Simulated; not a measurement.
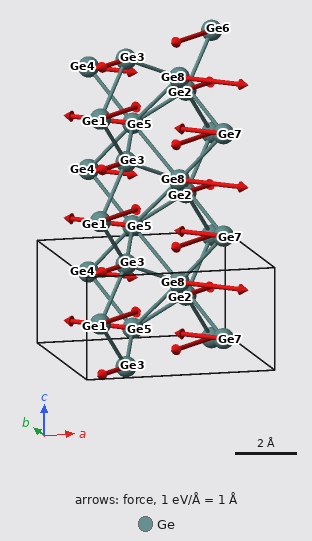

Starting geometry of a crystal of Ge (a generated structure, set up in P4_32_12) (coarse preliminary run) with the computed forces as red arrows. A ball-and-stick model of the cell of the calculation, repeated 1 × 1 × 3 with one cell outlined, seen slightly off an axis.

Level of theory: DFT PBE, scalar-relativistic, plane waves, PAW.

The input:
```yaml
crystal:
  lattice:
    - [6.44841749, 0.0, 0.0]
    - [0.0, 6.44841749, 0.0]
    - [0.0, 0.0, 3.4671262]
  atoms:
    - { symbol: Ge, position: [0.09787738, 0.09787738, 0.5] }
    - { symbol: Ge, position: [0.71586782, 0.71586782, 0.5] }
    - { symbol: Ge, position: [0.28413218, 0.28413218, 0.0] }
    - { symbol: Ge, position: [0.21586782, 0.78413218, 0.75] }
    - { symbol: Ge, position: [0.40212262, 0.59787738, 0.25] }
    - { symbol: Ge, position: [0.90212262, 0.90212262, 0.0] }
    - { symbol: Ge, position: [0.78413218, 0.21586782, 0.25] }
    - { symbol: Ge, position: [0.59787738, 0.40212262, 0.75] }
basis:
  ecutwfc: 420
kpoints:
  mp_grid: { grid: [4, 4, 6] }
hamiltonian:
  xc: pbe
scf:
  occupations: { method: gaussian, width: 0.1 }
  lower_state_search: "off"
output:
  forces: true
  stress: true
  eigenvalues: true
relax:
  adjacent_minimum: "off"
  f_tol: 0.04
  max_steps: 70
  cell: { stress_tol: 0.4 }
```

Run as
```bash
dft run input.yaml --threads 1 --pin off --max-ram 2560MiB --backend cpu --events-out ev --progress --plain --runs-dir out
```

Question: What follows when this structure is relaxed?

Answer: It isn't relaxed: the largest force vector, on Ge atoms, is 2.66 eV/Å. The final displacements follow the starting forces only in part (cosine between the two patterns 0.39). The energy falls by 5.535 eV per cell of the calculation in 8 accepted moves (10 points after the start). The largest force component goes from 1.9 to 0.012 eV/Å. The pressure goes from 30.24 to 0.13 GPa. At 2 points the geometry stayed and the basis and grid were re-selected for the new cell (energy shift of 72.7 meV per cell of the calculation at most each time). The largest moves relative to the cell, 0.72 Å, are those of Ge1, Ge5, Ge6 and Ge8. Ge1 goes along [1 1 0]. Cell: a = b 6.448 → 6.908 Å (+7.1 %), c 3.467 → 3.952 Å (+14.0 %). Volume +30.8 %. Among the contacts that change: Ge1–Ge6 2.488 → 3.885 Å, Ge1–Ge4 2.329 → 2.563 Å, Ge1–Ge3 2.427 → 2.505 Å. Among the angles between lasting bonds that change: Ge4–Ge1–Ge7 134.9° → 98.5°, Ge5–Ge3–Ge8 64.6° → 98.6°, Ge1–Ge3–Ge5 149.0° → 134.8°. The space group (tolerance 0.01 Å) goes from P4_32_12 (No. 96) to P4_322 (No. 95).

Time and hardware: the PBE cell relaxation behind this (8 atoms in its input) needed 5.8 min on one thread of Arm Neoverse V1, with a peak memory of 0.51 GiB. The host was shared with other jobs. The program was a development build.
